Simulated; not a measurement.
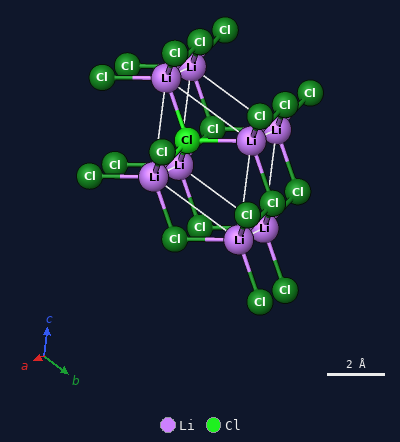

Figure 1. The structure as given in the input (ball-and-stick view of the reduced cell, seen slightly off an axis; neighbours outside the cell are drawn fainter). Near neighbours in the crystal (not all of them lie inside the picture): Li has 4 Cl at 2.34 Å; Cl has 4 Li at 2.34 Å.

# Run report: LiCl, band-structure calculation

System: LiCl (I-4m2, 2 atoms in the cell).
Method: DFT, r2SCAN, plane waves, PAW, no spin polarisation.

The structure was built on a prototype by a generator. The geometry comes from this level: r2SCAN (a point of a series of strains). It belongs to a series of runs on one base structure; here: biaxial_xy strain -1.6%.

### Input file
```yaml
crystal:
  lattice:
    - [0.0, 2.6904070802, 2.7330425439]
    - [2.6904070802, 0.0, 2.7330425439]
    - [2.6904070802, 2.6904070802, 0.0]
  atoms:
    - { symbol: Li, position: [0.0, 0.0, 0.0] }
    - { symbol: Cl, position: [0.25, 0.25, 0.25] }
kpoints:
  mp_grid: { grid: [8, 8, 8] }
  band_path:
    path:
      - [0.0, 0.0, 0.0]
      - [-0.5, -0.5, 0.0]
      - [-0.375, -0.375, 0.25]
      - [-0.375, 0.0, 0.375]
      - [0.0, 0.0, 0.5]
      - [-0.5, -0.25, 0.25]
    npoints: 1
hamiltonian:
  xc: r2scan
scf:
  occupations: { method: fixed }
  n_extra_bands: 4
output:
  forces: true
  stress: true
  eigenvalues: true
  write_density: true
  write_potential: true
  elf: true
  volumetric_format: npy
```

Machine: 4 threads of an Arm (aarch64) CPU, shared host.

Run as:
```bash
dft run input.yaml --threads 4 --pin off --max-ram 3686MiB --backend cpu --events-out ev --progress --plain --runs-dir out
```

### The program's output
```
scf.n_extra_bands = 4 over 5 filled bands (N_el = 10.0): the run solves 9 bands
Engine: dft, aarch64-unknown-linux-gnu
Pseudopotentials: kind: paw
Pseudopotential: Li, paw, valence charge 3, recommended cutoff 500 eV (meta_gga), Li.paw
Pseudopotential: Cl, paw, valence charge 7, recommended cutoff 500 eV (meta_gga), Cl.paw
Functional definition: r2SCAN
  parameter k0 = 0.174
  parameter k1 = 0.065
  parameter a1 = 4.9479
  exchange = r2scan_x(k0 = k0, k1 = k1, a1 = a1)
  correlation = r2scan_c
Crystal: 2 atoms, lattice volume = 39.565 Å³
Basis set: ecut = 500 eV, 965 PW (Γ), exchange–correlation on 120×120×120 points (64 copies of the dense FFT grid, shifted against one another)
Bands: 9, of which v1, the nominal top of the filled ones, is band 5 counted from 1 (4 counted from 0)
Symmetry: 8 space group operations
Space group: I-4m2 (ITA 119), of the structure as read, at distance tolerance 3.4e-5 Å
k-points: 59 of 512 (time reversal used)
Non-local potential: Li, projectors of the file, l = 0: 3, l = 1: 2, l = 2: 1
Non-local potential: Cl, projectors of the file, l = 0: 2, l = 1: 2, l = 2: 2
PAW form: soft (Blöchl's): semilocal exchange-correlation on the pseudo side does not see the compensation charge
PAW frozen core: Cl, regenerated for the run's functional (the file was generated under x = pbe(κ = 0.804, μ = 0.2195149727645171), c = pbe(β = 0.06672455060314922))
PAW one-centre angular grid: Li, 302 points (default); XC on 327 of its mesh's 2665 points in the sphere
PAW one-centre angular grid: Cl, 302 points (default); XC on 160 Gauss nodes
Initial density: superposition of atomic densities (neutral atoms: chi_scale 0, normalization atom), corrected by the library's trained network
Initial wavefunctions: pseudopotential atomic-orbital guess
Functional: x = r2scan, c = r2scan; τ floored in thin density (d = 2e-4 eV/Å³)
SCF iter   1: F=—  HF=-1292.755636 eV  |F-HF|=—  |Δ(HF+E_count)|=         —  Δρ=4.07e-3  dr2=3.44e-3  dr2_τ=2.73e-3  ethr=1.77e-3  ⟨swp⟩=5.6  Hψ=3470  notcnv=0  defer=105
preconditioner: auto → none  [insulator: Δε(μ)=6.846 eV  Ē_g=15.054 eV  n_scr=8 (ndim 8)  ℏωp=16.7 eV  f_vac=0.033  ε∞_Penn≈2.2]
SCF iter   2: F=—  HF=-1292.777859 eV  |F-HF|=—  |Δ(HF+E_count)|=   2.22e-2  Δρ=1.82e-3  dr2=5.93e-4  dr2_τ=3.87e-5  ethr=3.44e-5  ⟨swp⟩=3.0  Hψ=1537  notcnv=0  defer=109
SCF iter   3: F=—  HF=-1292.777970 eV  |F-HF|=—  |Δ(HF+E_count)|=   1.11e-4  Δρ=4.70e-4  dr2=4.07e-5  dr2_τ=8.23e-6  ethr=5.93e-6  ⟨swp⟩=2.0  Hψ=649  notcnv=0  defer=118
SCF iter   4: F=—  HF=-1292.777982 eV  |F-HF|=—  |Δ(HF+E_count)|=   1.20e-5  Δρ=2.80e-5  dr2=1.68e-7  dr2_τ=1.53e-8  ethr=4.07e-7  ⟨swp⟩=2.0  Hψ=813  notcnv=0  defer=30
iter 5 did not close the SCF: its close was put off for the readings that it lacked (scf_convergence_deferred on its scf_iter line)
SCF iter   5: F=-1292.777983 eV  HF=-1292.777983 eV  |F-HF|=1.09e-8  |Δ(HF+E_count)|=   4.44e-7  Δρ=4.76e-6  dr2=3.03e-9  dr2_τ=5.77e-10  ethr=1.68e-9  ⟨swp⟩=2.1  Hψ=771  notcnv=0  defer=76
SCF iter   6: F=-1292.777983 eV  HF=-1292.777983 eV  |F-HF|=3.96e-10  |Δ(HF+E_count)|=   1.12e-8  Δρ=7.44e-7  dr2=2.41e-10  dr2_τ=2.15e-11  ethr=3.03e-11  ⟨swp⟩=7.0  Hψ=3650  notcnv=0
SCF 1 converged in 6 iterations: F = -1292.777983 eV  dr2 = 2.41e-10
  greatest PAW one-centre occupation: 0.999 electrons in one spin orbital (limit 2), on the Li atom at site 0 (counted from 0), in its partial waves of l = 0
NSCF: frozen V_eff on 6 k-points
SCF converged after 6 iterations
Free energy (F): -1292.777983 eV
Harris-Foulkes:  -1292.777983 eV  (|F-HF|=3.96e-10)
Internal energy: -1292.777983 eV  (E = F + TS)
E sigma→0 (E₀):  -1292.777983 eV
Fermi energy:    -0.399182 eV
--- Per-component energies (eV) ---
  E_band       = -123.748374
  E_kinetic    = 183.911640
  E_local      = -389.359413  (includes V_loc(G=0)·N_el)
  E_nonlocal   = -4.838125
  E_hartree    = 120.355771
  E_xc         = -115.382800
  E_vxc        = -150.886833  (∫ρ·V_xc dr)
  E_paw        = -688.527607  (= ΣΔE_a)
  E_vpaw       = -11.436992  (= ΣTr[D̂ρ^β])
  E_aug_tail   = -0.000050  (compensation charges beyond the density's cutoff)
  E_vtau       = 8.149965  (kinetic-family band-sum trace: ∫τ·v_τ [+ j·A + Jᵃ·Aᵃ] dr)
  E_ewald      = -398.800993
  E_core_change = -0.136407  (= ΣΔE_core)
  E_smearing   = -0.000000  (= −TS)
  E_closure    = -0.000000  (closes the sum)
  Σ components = -1292.777983   (vs F -1292.777983, Δ=0.00e0)
--- Forces (eV/Å), atoms counted from 1 ---
  atom   1  Li     0.00000000    -0.00000000     0.00000000
  atom   2  Cl     0.00000000     0.00000000    -0.00000000
  max |Σ_I F_I| component: 1.39e-16 eV/Å
--- Stress (GPa, compression-positive) ---
        0.951187      -0.000000      -0.000000
       -0.000000       0.951187       0.000000
        0.000000       0.000000       0.796414
  P = ⅓ Tr σ = 0.8996 GPa (8.996 kbar)
--- Band table (eV; the first three rows and the last of 59) ---
  k-point 0: bands = ["-44.3428", "-13.7868", "-0.4308", "-0.3992", "-0.3992", "6.4230", "10.5728", "10.5944", "10.5944"]
  k-point 1: bands = ["-44.3425", "-13.7411", "-0.8013", "-0.4717", "-0.4445", "6.8457", "10.6981", "10.7638", "10.7850"]
  k-point 2: bands = ["-44.3418", "-13.6267", "-1.6129", "-0.5916", "-0.5492", "7.7401", "10.8793", "10.9816", "11.0165"]
  k-point 58: bands = ["-44.3403", "-13.3641", "-2.1909", "-1.2640", "-1.2640", "6.7667", "9.9662", "14.3315", "14.9166"]
```

### File bands.tsv
```
# k_distance	band_0	band_1	band_2	band_3	band_4	band_5	band_6	band_7	band_8
# fermi_ev = -0.399182
# lock_threshold_ev = 1e-6
# [0, 0, 0] at k_distance = 0.000000
# [-0.5, -0.5, 0] at k_distance = 1.149485
# [-0.375, -0.375, 0.25] at k_distance = 1.562330
# [-0.375, 0, 0.375] at k_distance = 2.275552
# [0, 0, 0.5] at k_distance = 2.988773
# [-0.5, -0.25, 0.25] at k_distance = 3.808047
# levels_relative_to = fermi_ev
# free_energy_ev = -1292.777983
# largest_residual_norms_ev = 6.805e-4 4.324e-4 1.093e-3 1.399e-3 1.698e-3 1.178e-3 1.422e-3 8.398e-4 1.474e-3
0.000000	-43.943582	-13.387655	-0.031657	0.000000	0.000000	6.822162	10.971935	10.993559	10.993559
1.149485	-43.941109	-12.964884	-1.791682	-0.864839	-0.864839	7.165891	10.365401	14.730673	15.315774
1.562330	-43.941132	-12.965062	-1.637408	-1.317534	-0.678987	8.235786	11.034099	13.481525	13.545983
2.275552	-43.941075	-12.953178	-1.617406	-1.321761	-0.737530	8.174782	10.959405	13.487140	13.635248
2.988773	-43.941673	-13.054761	-2.175286	-0.349631	-0.288173	9.205752	11.007100	11.147984	11.623459
3.808047	-43.941056	-12.950115	-1.522854	-1.204983	-1.058037	8.725016	11.499317	11.871402	12.929648
```

### File rho_z.tsv
```
# z_ang	rho[e/angstrom^3]
# format = dft-planar-average/11
# lattice	0.000000000	2.690407080	2.733042544
# lattice	2.690407080	0.000000000	2.733042544
# lattice	2.690407080	2.690407080	0.000000000
# sites	2
# site	3	0.000000000	0.000000000	0.000000000
# site	17	1.345203540	1.345203540	1.366521272
0.000000	4.496530e-1
0.126827	4.767845e-1
0.253654	4.697839e-1
0.380481	4.464373e-1
0.507308	4.235070e-1
0.634135	4.081903e-1
0.760962	3.985934e-1
0.887789	3.911611e-1
1.014616	3.857436e-1
1.141443	3.820667e-1
1.268270	3.748266e-1
1.395097	3.562057e-1
1.521924	3.219974e-1
1.648751	2.748409e-1
1.775578	2.229094e-1
1.902405	1.745616e-1
2.029232	1.341170e-1
2.156059	1.023409e-1
2.282886	7.837171e-2
2.409713	6.095501e-2
2.536540	4.896854e-2
2.663367	4.149382e-2
2.790194	3.822443e-2
2.917021	3.926259e-2
3.043848	4.629056e-2
3.170675	6.658305e-2
3.297502	1.119076e-1
3.424329	1.883002e-1
3.551156	2.863249e-1
3.677983	3.820355e-1
```

### File v_z.tsv
```
# z_ang	v_es[eV]	v_tot[eV]
# format = dft-planar-average/11
# xc	r2scan
# density_cutoff_ev	2000
# datasets	Li=:simpson_from_first_knot:soft	Cl=:simpson_from_first_knot:soft:shift=0
# lattice	0.000000000	2.690407080	2.733042544
# lattice	2.690407080	0.000000000	2.733042544
# lattice	2.690407080	2.690407080	0.000000000
# sites	2
# site	3	0.000000000	0.000000000	0.000000000
# site	17	1.345203540	1.345203540	1.366521272
0.000000	1.340433e-1	-8.965848e0
0.126827	-7.795558e-1	-1.042586e1
0.253654	-1.669476e0	-1.173994e1
0.380481	-2.416938e0	-1.285013e1
0.507308	-2.943837e0	-1.357836e1
0.634135	-3.218261e0	-1.392994e1
0.760962	-3.255653e0	-1.411112e1
0.887789	-3.105308e0	-1.404283e1
1.014616	-2.779348e0	-1.363812e1
1.141443	-2.197796e0	-1.288572e1
1.268270	-1.327681e0	-1.172390e1
1.395097	-2.192677e-1	-1.022591e1
1.521924	1.074569e0	-8.451699e0
1.648751	2.461500e0	-6.495145e0
1.775578	3.793841e0	-4.579458e0
1.902405	4.888644e0	-2.881745e0
2.029232	5.613554e0	-1.583850e0
2.156059	6.000057e0	-6.738847e-1
2.282886	6.171918e0	-5.023478e-4
2.409713	6.188541e0	3.970831e-1
2.536540	6.085489e0	7.082896e-1
2.663367	5.887152e0	9.685993e-1
2.790194	5.625957e0	7.416833e-1
2.917021	5.259345e0	1.056051e-1
3.043848	4.715685e0	-5.746140e-1
3.170675	4.030779e0	-1.508000e0
3.297502	3.279631e0	-2.861616e0
3.424329	2.507520e0	-4.430367e0
3.551156	1.735815e0	-6.011923e0
3.677983	9.677658e-1	-7.493062e0
```

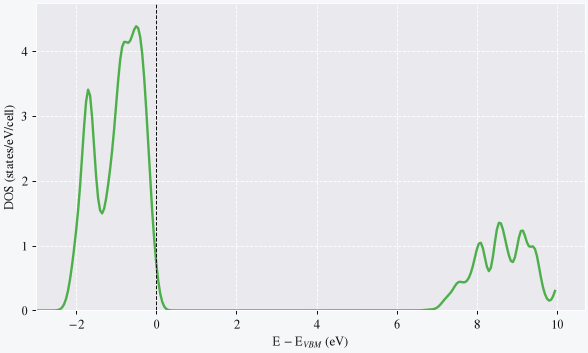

Figure 2. Density of states (the curve is built from the levels of the k mesh with Gaussians 0.3 eV wide, which also blur the band edges), with energies from the valence-band top. There is a gap of 6.82 eV on the k-point mesh. Small ripples come from the finite k-point mesh.

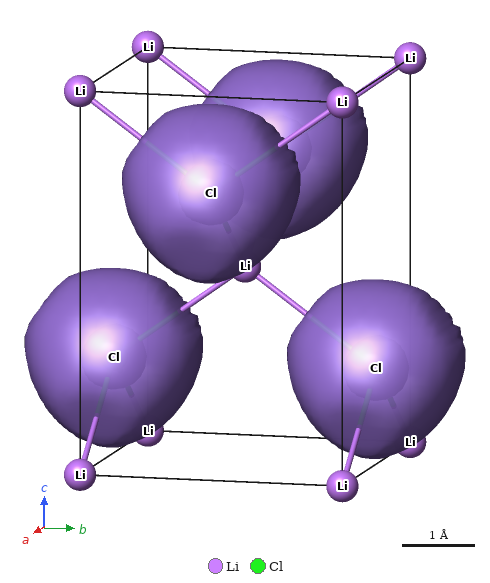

Figure 3. Isosurface of the ELF at 0.75 (purple), seen slightly off an axis. Only the valence region is drawn (cores and ρ < 0.01 e/Å³ removed). Sticks mark near contacts. The outline is the cell set on symmetry axes. Along the contacts the grid gives the following. Li–Cl (2.34 Å): the ELF is about 0.85 at the midpoint. The plotted fields are those of the smooth pseudo-waves, so they aren't physical inside the PAW spheres.

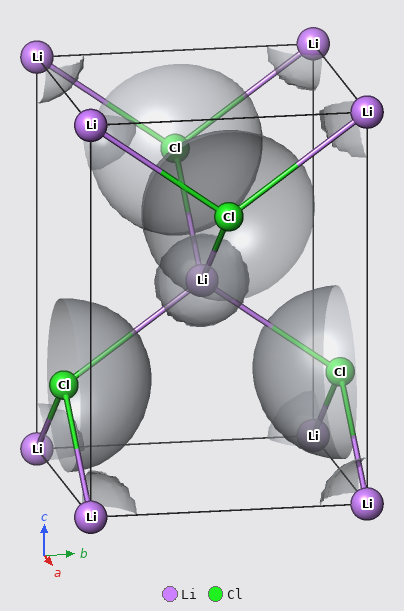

Figure 4. Isosurface of the valence charge density (pseudo) at 0.3 e/Å³ (grey), seen slightly off an axis. Sticks mark near contacts. The outline is the cell set on symmetry axes. At this value the density breaks into separate islands; it holds about 75 % of the electrons treated as valence (semicore included). It is pinched off along the Li–Cl (2.34 Å) contacts. On the grid the lowest density along these lines, outside the cores, is 0.18 e/Å³ (Li–Cl, 2.34 Å).

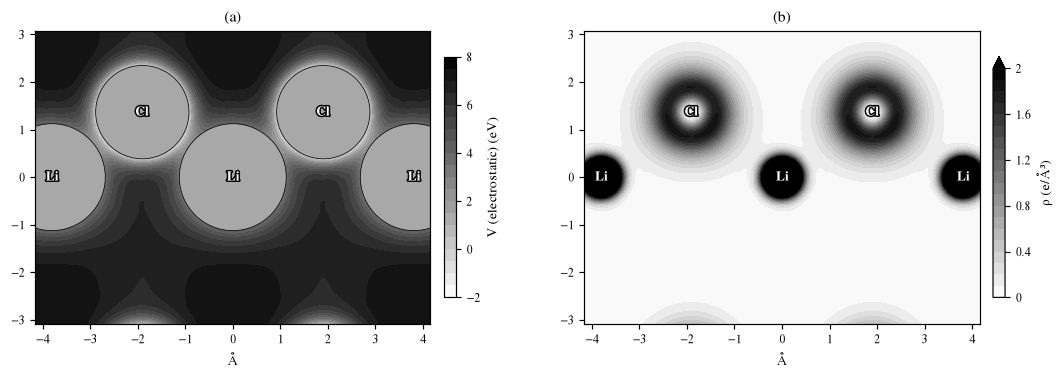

Figure 5. (a) electrostatic potential (local pseudopotential plus Hartree) felt by an electron; (b) valence pseudo-density on the (010) plane of the conventional cell. Grey discs, where drawn, cover atomic cores. Atoms in the plane: Li and Cl. Li–Cl (2.34 Å): ρ at the midpoint is about 0.34 e/Å³. Away from the nuclei the density in this plane falls to 0.007 e/Å³ at its lowest. Outside the cores the potential energy rises away from the atoms and is highest about 2.3 Å from the nearest atoms; outside the discs it spans about 9 eV, and its zero is arbitrary.

### Summary

```tsv
quantity	value
outcome	converged
space group (tolerance 0.01 Å)	I-4m2 (119)
electrons treated	10
free energy	−1292.7780 eV
Fermi energy	−0.399 eV
gap on the k-point mesh	6.82 eV
pressure	0.90 GPa
largest force (length of the vector)	under 0.001 eV/Å
wall time	3.8 s (CPU time 13 s)
peak memory	0.44 GiB
```
